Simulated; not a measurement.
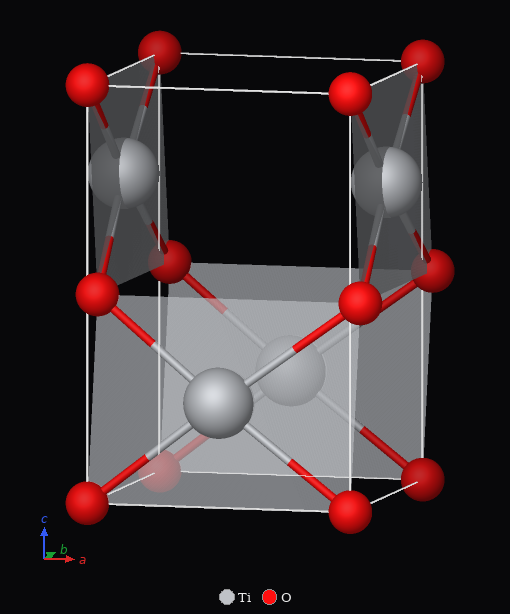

Polyhedral representation of a periodic structure, projected slightly off an axis. The parallelepiped is the conventional unit cell. Some atoms of the next cells are drawn as well.

TiO, space group Pm (No. 6), a = 3.15 Å, b = 3.15 Å, c = 4.86 Å, α = 90.00°, β = 90.00°, γ = 90.00°.

Method used: DFT PBEsol, scalar-relativistic, plane waves, PAW. It ran with a plane-wave cutoff of 420 eV, a 10×10×6 sampling of the Brillouin zone, Gaussian smearing of 0.05 eV, collinear spins.

Does it come out as a metal, or with a gap?

A metal: bands cross the Fermi level.

How far is the cell from zero pressure?

The computed pressure is 0.7 GPa (compressed: it would expand). The stress isn't hydrostatic: its largest component is 4.1 GPa in size.

Its origin is a structure type filled with these elements by a generator (whether the compound takes this form wasn't checked). The cell was then strained or its atoms displaced on purpose. It was run through an electronic-structure code as a DFT input.

At this level of theory the cell isn't at rest (force components up to 1.0 eV/Å), so its distances can differ from those at equilibrium, the more so the softer the solid.

Time and hardware: the PBEsol single point behind this (4 atoms in its input) needed 5.3 s on 4 threads (processor not recorded). The program was a development build.
